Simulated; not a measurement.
## What a change does: geometry relaxation on CoO

System: CoO (P-6m2, 2 atoms in the cell).
Method of run 1: Kohn-Sham DFT of a periodic cell, PBE, built-in PAW, spin-polarised.

The structure was built on a prototype by a generator; it need not be a known phase. Text and figures count atoms from 1; the logs count them from 0 in places.

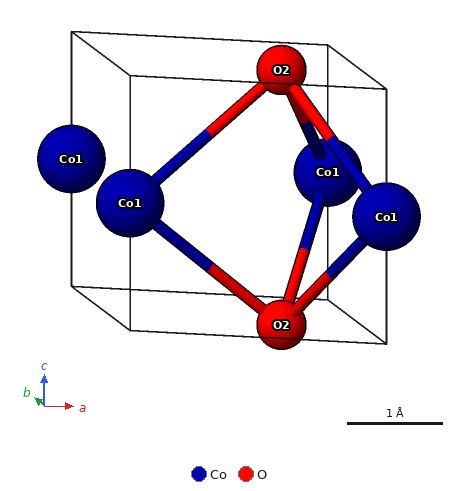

Fig. 1: The structure as given in the input (ball-and-stick view of the cell of the calculation, seen slightly off an axis; atoms are numbered from 1 in the order of the input). An atom can appear more than once, as a periodic image. Near neighbours in the periodic cell (some may lie outside the picture): Co has 6 O at 2.13 Å; O has 6 Co at 2.13 Å.

## The input, run 1
```yaml
crystal:
  lattice:
    - [2.82845, 0.0, 0.0]
    - [-1.41423, 2.44951, 0.0]
    - [0.0, 0.0, 2.72172]
  atoms:
    - { symbol: Co, position: [0.0, 0.0, 0.5], spin: 2.0 }
    - { symbol: O, position: [0.66667, 0.33333, 0.0] }
hamiltonian:
  xc: pbe
  pseudopotentials: { kind: paw }
magnetization:
  spin_polarized: true
kpoints:
  mp_grid: { grid: [8, 8, 7] }
scf:
  occupations: { method: fermi_dirac, width: 0.05 }
output:
  forces: true
  stress: true
  eigenvalues: true
relax:
  f_tol: 0.01
  max_steps: 40
  cell: { stress_tol: 0.05 }
```

Launched with:
```bash
dft run input.yaml --threads 2 --pin off --max-ram 5632MiB --backend cpu --events-out ev --progress --plain --runs-dir out
```

Hardware: 2 threads of Arm Neoverse V2, 24 GiB of memory available, shared host.

## Output, shortened to warnings, some set-up lines, iterations and results (run 1)
```
Warning: the atoms were moved onto the symmetric positions of the space group found under crystal.symmetry.tolerance 1.0e-5 (fractional; no operation is sought that the atoms, as they stand in a round, miss by more than twice it, and no atom is moved by as much as it), and the run uses the moved positions. Before a round's move an operation carried an atom to 1.41e-5 Å from where it should land, …
Basis set: ecut = 420 eV, 381 PW (Γ), exchange–correlation on 40×40×40 points (8 copies of the dense FFT grid, shifted against one another)
Symmetry: 12 space group operations
k-points: 40 of 448 (time reversal used)
Initial density: superposition of atomic densities (chi_scale 0.1, normalization cell, long waves kept (reshape's long-wave potential 0.00 eV rms))
[...]
SCF iter   1: F=—  HF=-5690.952877 eV  |F-HF|=—  |Δ(HF+E_count)|=         —  Δρ=1.19e-1 (↑1.19e-1 ↓9.14e-2)  dr2=5.96e0  dr2_m=2.31e-1  M=2.235 μB ∫|m|=2.241 μB  β_m=0.30  …
SCF iter   2: F=—  HF=-5691.491913 eV  |F-HF|=—  |Δ(HF+E_count)|=   5.39e-1  Δρ=6.25e-2 (↑6.25e-2 ↓4.35e-2)  dr2=7.30e-1  dr2_m=3.25e-1  M=2.441 μB ∫|m|=2.450 μB  β_m=0.38  …
SCF iter   3: F=—  HF=-5691.789961 eV  |F-HF|=—  |Δ(HF+E_count)|=   2.98e-1  Δρ=4.20e-2 (↑3.98e-2 ↓4.20e-2)  dr2=7.33e-2  dr2_m=2.55e-1  M=2.617 μB ∫|m|=2.632 μB  β_m=0.26  …
SCF iter   4: F=—  HF=-5691.908322 eV  |F-HF|=—  |Δ(HF+E_count)|=         —  Δρ=5.36e-2 (↑4.68e-2 ↓5.36e-2)  dr2=3.39e-2  dr2_m=4.24e-1  M=2.996 μB ∫|m|=3.028 μB  β_m=0.69  …
SCF iter   5: F=—  HF=-5691.943196 eV  |F-HF|=—  |Δ(HF+E_count)|=   3.49e-2  Δρ=2.83e-2 (↑1.90e-2 ↓2.83e-2)  dr2=7.48e-2  dr2_m=7.63e-2  M=3.000 μB ∫|m|=3.043 μB  β_m=0.84  …
[... 27 lines ...]
SCF iter   5: F=—  HF=-5691.997385 eV  |F-HF|=—  |Δ(HF+E_count)|=  1.75e-10  Δρ=4.21e-7 (↑3.79e-7 ↓4.21e-7)  dr2=5.79e-11  dr2_m=6.67e-12  M=3.000 μB ∫|m|=3.052 μB  β_m=0.65  …
SCF iter   6: F=—  HF=-5691.997385 eV  |F-HF|=—  |Δ(HF+E_count)|=  4.55e-12  Δρ=5.87e-8 (↑4.40e-8 ↓5.87e-8)  dr2=2.71e-13  dr2_m=2.26e-13  M=3.000 μB ∫|m|=3.052 μB  β_m=0.69  …
SCF iter   7: F=-5691.997385 eV  HF=-5691.997385 eV  |F-HF|=1.82e-12  |Δ(HF+E_count)|=  3.64e-12  Δρ=8.73e-8 (↑2.25e-8 ↓8.73e-8)  dr2=1.87e-12  dr2_m=2.34e-13  M=3.000 μB …
SCF 4 converged in 7 iterations: F = -5691.997385 eV  dr2 = 1.87e-12
relax step   4: F+E_penalty+E_count = -5691.99738482 eV  Δ(F+E_penalty+E_count) = -2.525e-5 eV  max|allowed force component| = 1.850e-17 eV/Å  Δτ_max = 0.0000 Å  P = +0.001 …
basis re-selected at this cell: Δ(F+E_penalty+E_count) = -2.525e-5 eV, ΔP = +0.002 GPa vs the last step (what re-selecting the basis moved, of the pressure what is left beyond the Pulay correction that the steps carried, after the strain that the cell walked since its last selection, with what the …
SCF converged after 7 iterations
Magnetization: 3.0000 μB (13.0000 up, 10.0000 down)
Absolute magnetization: 3.0518 μB (∫|ρ↑−ρ↓|, with the PAW one-centre terms)
Spin contamination: 0.0117 ħ² per cell (⟨S²⟩ above its minimum at these occupations)
Per-site moments (μB) at R_I (Å): [(2.502280545239655, 0.8768341660877951), (0.4223513645724006, 0.8768341660877951)]
Free energy (F): -5691.997385 eV
Harris-Foulkes:  -5691.997385 eV  (|F-HF|=1.82e-12)
Internal energy: -5691.970498 eV  (E = F + TS)
E sigma→0 (E₀):  -5691.983941 eV
Entropy (-TS):   -0.026887 eV (-13.444 meV/atom)
Fermi energy:    14.359099 eV
--- Per-component energies (eV) ---
  E_band       = -300.236316
  E_kinetic    = 618.211012
  E_local      = -3418.456414  (includes V_loc(G=0)·N_el)
  E_nonlocal   = 512.012236
  E_hartree    = 1404.539070
  E_xc         = -229.089447
  E_vxc        = -294.459871  (∫ρ·V_xc dr)
  E_paw        = -1675.549949  (= ΣΔE_a)
  E_vpaw       = -526.623805  (= ΣTr[D̂ρ^β])
  E_aug_tail   = 0.002334  (compensation charges beyond the density's cutoff)
  E_ewald      = -2903.639338
  E_smearing   = -0.026887  (= −TS)
  E_closure    = -0.000000  (closes the sum)
  Σ components = -5691.997385   (vs F -5691.997385, Δ=0.00e0)
--- Forces (eV/Å), atoms counted from 1 ---
  atom   1  Co    -0.00000000    -0.00000000    -0.00000000
  atom   2  O      0.00000000    -0.00000000     0.00000000
  max |Σ_I F_I| component: 3.24e-17 eV/Å
--- Stress (GPa, compression-positive) ---
        0.007262      -0.000000       0.000000
       -0.000000       0.007262       0.000000
        0.000000       0.000000      -0.010505
  P = ⅓ Tr σ = 0.0013 GPa (0.013 kbar)
--- Relaxed structure (3 steps of the walk, 3 accepted, 1 SCFs on fresh bases) ---
  F+E_penalty+E_count = -5691.99738482 eV   max|allowed force component| = 1.850e-17 eV/Å   (the final SCF, on the basis selected at the relaxed cell)
  cell:  # Å, volume = 18.8631 Å³
    - [2.8304238873576586, 2.8887656567040234e-6, 1.9305794555798852e-20]
[...]
```

Run 2 used a changed input.

## The two runs side by side

| quantity | run 1 | run 2 |
| --- | --- | --- |
| outcome | converged | converged |
| free energy per atom (eV) | −2845.9987 | −2826.1235 |
| energy per atom, smearing taken to zero (eV) | −2845.9920 | −2826.1177 |
| gap on the mesh (eV) | 0.00 | 0.00 |
| net moment of the cell (μB) | 3.00 | 3.00 |
| absolute moment of the cell (μB) | 3.05 | 3.05 |
| pressure (GPa) | 0.00 | −0.01 |
| volume per atom (Å³) | 9.43 | 8.96 |
| largest force (eV/Å) | 0.000 | 0.000 |
| SCF iterations | 29 | 60 |
| irreducible k-points | 40 | 40 |
| wall time (shared host) | 6.5 s | 13 s |

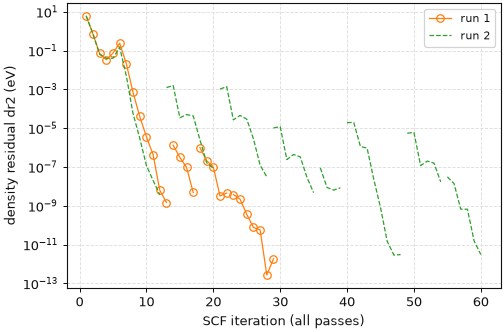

Fig. 2: Convergence of the two runs: density residual dr2 against the SCF iteration. A break in a curve parts two SCF passes. Run 1 takes 29 iterations in all, and run 2 takes 60.

Which change of the input explains these differences?

The change (lines with − go, lines with + come):
```diff
-  xc: pbe
+  xc: pbesol
```

The total energies belong to different methods, so their difference says nothing on which is more stable or more accurate. The volume per atom goes from 9.43 to 8.96 Å³. The functional changes from PBE to PBEsol. The SCF takes 60 iterations over all geometry steps against 29. On the same kind of shared host run 2 took about 1.9 times as long.

## Output, shortened to warnings, some set-up lines, iterations and results (run 2)
```
Warning: the atoms were moved onto the symmetric positions of the space group found under crystal.symmetry.tolerance 1.0e-5 (fractional; no operation is sought that the atoms, as they stand in a round, miss by more than twice it, and no atom is moved by as much as it), and the run uses the moved positions. Before a round's move an operation carried an atom to 1.41e-5 Å from where it should land, …
Basis set: ecut = 420 eV, 381 PW (Γ), exchange–correlation on 40×40×40 points (8 copies of the dense FFT grid, shifted against one another)
Symmetry: 12 space group operations
k-points: 40 of 448 (time reversal used)
Initial density: superposition of atomic densities (chi_scale 0.1, normalization cell, long waves kept (reshape's long-wave potential 0.00 eV rms))
[...]
SCF iter   1: F=—  HF=-5651.196916 eV  |F-HF|=—  |Δ(HF+E_count)|=         —  Δρ=1.15e-1 (↑1.15e-1 ↓9.63e-2)  dr2=6.24e0  dr2_m=1.92e-1  M=2.200 μB ∫|m|=2.207 μB  β_m=0.30  …
SCF iter   2: F=—  HF=-5651.730362 eV  |F-HF|=—  |Δ(HF+E_count)|=   5.33e-1  Δρ=5.78e-2 (↑5.78e-2 ↓4.60e-2)  dr2=7.49e-1  dr2_m=2.94e-1  M=2.413 μB ∫|m|=2.422 μB  β_m=0.37  …
SCF iter   3: F=—  HF=-5652.018831 eV  |F-HF|=—  |Δ(HF+E_count)|=   2.88e-1  Δρ=4.20e-2 (↑3.85e-2 ↓4.20e-2)  dr2=6.48e-2  dr2_m=2.48e-1  M=2.591 μB ∫|m|=2.605 μB  β_m=0.48  …
SCF iter   4: F=—  HF=-5652.236171 eV  |F-HF|=—  |Δ(HF+E_count)|=         —  Δρ=4.73e-2 (↑2.73e-2 ↓4.73e-2)  dr2=4.05e-2  dr2_m=2.35e-1  M=2.999 μB ∫|m|=3.037 μB  β_m=0.69  …
SCF iter   5: F=—  HF=-5652.227410 eV  |F-HF|=—  |Δ(HF+E_count)|=   8.76e-3  Δρ=2.37e-2 (↑2.37e-2 ↓5.39e-3)  dr2=4.07e-2  dr2_m=3.33e-2  M=3.000 μB ∫|m|=3.042 μB  β_m=0.77  …
[... 66 lines ...]
SCF iter   4: F=—  HF=-5652.247073 eV  |F-HF|=—  |Δ(HF+E_count)|=   3.40e-9  Δρ=1.58e-6 (↑1.58e-6 ↓1.31e-6)  dr2=6.70e-10  dr2_m=1.77e-11  M=3.000 μB ∫|m|=3.049 μB  β_m=0.57  …
SCF iter   5: F=—  HF=-5652.247073 eV  |F-HF|=—  |Δ(HF+E_count)|=  1.97e-10  Δρ=4.04e-7 (↑1.44e-7 ↓4.04e-7)  dr2=1.55e-11  dr2_m=6.49e-12  M=3.000 μB ∫|m|=3.049 μB  β_m=0.73  …
SCF iter   6: F=-5652.247073 eV  HF=-5652.247073 eV  |F-HF|=1.82e-12  |Δ(HF+E_count)|=  1.00e-11  Δρ=1.62e-7 (↑4.52e-8 ↓1.62e-7)  dr2=3.10e-12  dr2_m=1.39e-12  M=3.000 μB …
SCF 8 converged in 6 iterations: F = -5652.247073 eV  dr2 = 3.10e-12
relax step   8: F+E_penalty+E_count = -5652.24707272 eV  Δ(F+E_penalty+E_count) = +7.934e-5 eV  max|allowed force component| = 1.041e-16 eV/Å  Δτ_max = 0.0000 Å  P = -0.008 …
basis re-selected at this cell: Δ(F+E_penalty+E_count) = +7.934e-5 eV, ΔP = -0.008 GPa vs the last step (what re-selecting the basis moved, of the pressure what is left beyond the Pulay correction that the steps carried, after the strain that the cell walked since its last selection, with what the …
SCF converged after 6 iterations
Magnetization: 2.9996 μB (12.9998 up, 10.0002 down)
Absolute magnetization: 3.0493 μB (∫|ρ↑−ρ↓|, with the PAW one-centre terms)
Spin contamination: 0.0118 ħ² per cell (⟨S²⟩ above its minimum at these occupations)
Per-site moments (μB) at R_I (Å): [(2.4761014767317606, 0.8625089304892632), (0.4444643499916202, 0.8625089304892632)]
Free energy (F): -5652.247073 eV
Harris-Foulkes:  -5652.247073 eV  (|F-HF|=1.82e-12)
Internal energy: -5652.223585 eV  (E = F + TS)
E sigma→0 (E₀):  -5652.235329 eV
Entropy (-TS):   -0.023488 eV (-11.744 meV/atom)
Fermi energy:    15.293632 eV
--- Per-component energies (eV) ---
  E_band       = -280.785685
  E_kinetic    = 619.489751
  E_local      = -3336.859783  (includes V_loc(G=0)·N_el)
  E_nonlocal   = 513.605210
  E_hartree    = 1370.744619
  E_xc         = -227.383273
  E_vxc        = -293.803584  (∫ρ·V_xc dr)
  E_paw        = -1637.060136  (= ΣΔE_a)
  E_vpaw       = -524.708861  (= ΣTr[D̂ρ^β])
  E_aug_tail   = 0.002295  (compensation charges beyond the density's cutoff)
  E_ewald      = -2954.985976
  E_core_change = 0.223707  (= ΣΔE_core)
  E_smearing   = -0.023488  (= −TS)
  E_closure    = -0.000000  (closes the sum)
  Σ components = -5652.247073   (vs F -5652.247073, Δ=0.00e0)
--- Forces (eV/Å), atoms counted from 1 ---
  atom   1  Co    -0.00000000     0.00000000    -0.00000000
  atom   2  O      0.00000000    -0.00000000     0.00000000
  max |Σ_I F_I| component: 4.16e-17 eV/Å
--- Stress (GPa, compression-positive) ---
       -0.008047       0.000000      -0.000000
        0.000000      -0.008047       0.000000
       -0.000000       0.000000      -0.007936
  P = ⅓ Tr σ = -0.0080 GPa (-0.080 kbar)
--- Relaxed structure (6 steps of the walk, 6 accepted, 2 SCFs on fresh bases) ---
  F+E_penalty+E_count = -5652.24707272 eV   max|allowed force component| = 1.041e-16 eV/Å   (the final SCF, on the basis selected at the relaxed cell)
  cell:  # Å, volume = 17.9113 Å³
    - [2.772665147342822, 2.829816371657776e-6, 1.6363387317185563e-18]
[...]
```

For both runs: Warnings: the structure was made exactly symmetric.
